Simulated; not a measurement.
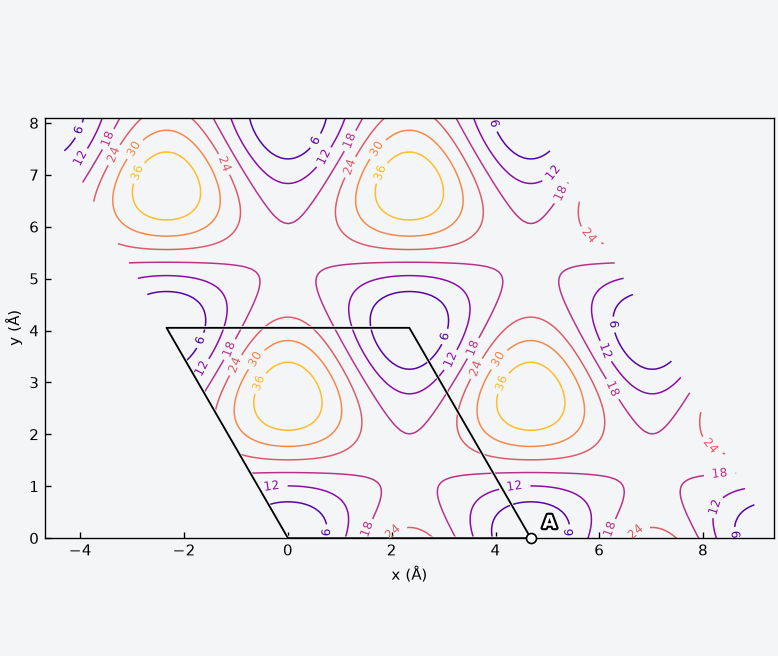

A bilayer of two CdTe sheets of the honeycomb type (4 atoms in the cell). 
- The upper layer of a bilayer is slid over the lower one; relaxed at each slide: nothing; the origin of the map has Te4 above Cd1; the distance between the facing planes is held at 4.40 Å.
- Places are given modulo a cell vector. The map is drawn in real space over the plane of the slide.
- The grid has 9 × 9 points; 19 points were computed and 62 follow by symmetry.
- All energies are given in mJ/m² relative to the lowest grid point.
- At a held distance the lowest stacking need not be the one that binds best once the distance relaxes.
- These are results of an electronic-structure code, DFT PBE+D3(BJ), scalar-relativistic, plane waves, PAW, not measurements. Settings: cutoff 420 eV, k-mesh 6×6×1, gaussian smearing 0.05 eV, no spin polarisation.

In the figure: contour lines labelled in mJ/m², the outline of one cell of the 2 × 2 shown, the point A. Between grid points the surface is interpolated.

**Find the lowest pass out of the well at A.**

The easiest path leads from the well at (0/9, 0/9) of the cell vectors to its copy one period on. Its highest point lies about 19 mJ/m² above the bottom of the first well on the interpolated surface, at about (0.69, 0.32) of the cell vectors. This is the barrier on the constrained surface; relaxing the other coordinates would change it.

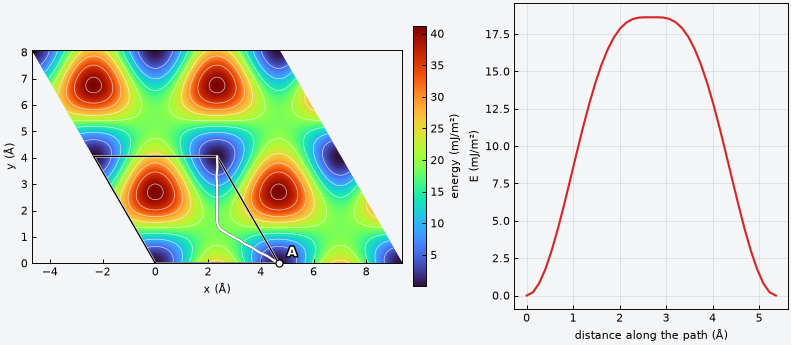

The picture shows a smooth colour map with a few white contour lines, a line along the lowest path, the outline of one cell of the 2 × 2 shown, the energy along the path at the right. Between grid points the surface is interpolated.

PAW datasets: the set soft_1.

A run of the calculation behind this (4 atoms in its input) took 8.6 min of wall time on one thread of Arm Neoverse V1. Command: `dft run input.yaml --threads 1 --pin off --max-ram 3072MiB --backend cpu --events-out ev --progress --plain --runs-dir out`. The host was shared, so the time is rough. The program was a development build.
